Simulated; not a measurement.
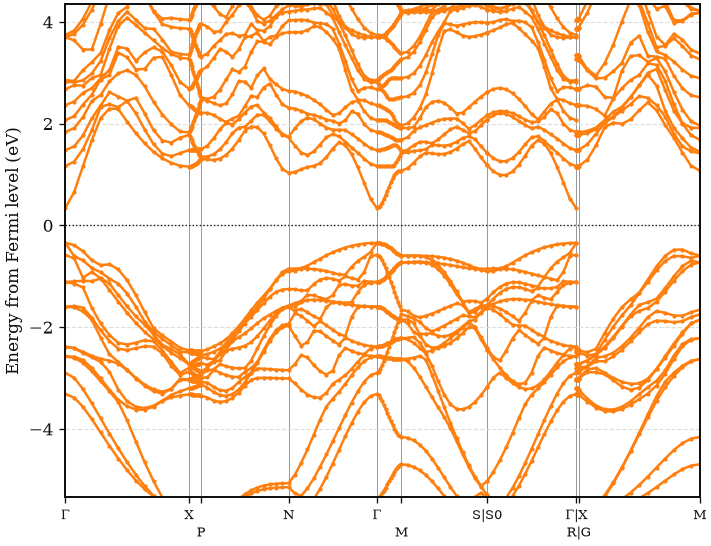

Band structure. Energies are counted from the Fermi level.

**Which of these calculations gave it?**
A. Ga4SbAs3, space group P-4m2 (No. 115), 8 atoms in the cell; r2SCAN
B. Al3In2As5, space group I-4m2, 10 atoms in the cell; PBE
C. InGa5P6, space group P-4m2 (No. 115), 12 atoms in the cell; PBE

B. The material is gapped. The gap along this path is 0.69 eV and direct: both edges lie at Γ. Two bands meet at the valence-band top at Γ: it is doubly degenerate (spin aside). The top valence band spans 2.1 eV and the lowest conduction band 2.1 eV. A body-centred tetragonal lattice: the path Γ–X–P–N–Γ–M–S|S0–Γ|X–R|G–M runs through the special points of its Brillouin zone.

DFT PBE, scalar-relativistic, plane waves, PAW, no spin polarisation, 10×10×10 k mesh, Gaussian smearing of 0.02 eV.

The structure is an invented one, so it need not be a known or stable phase.

Wall times: r2SCAN single point (8 atoms), 1.9 min; PBE single point (2 runs, 10 to 12 atoms), 89 s to 2.5 min each. They ran on 4 threads of various AMD EPYC and Intel Xeon processors. This isn't a like-for-like benchmark. The hosts were shared, so the times are rough. The program was a development build.
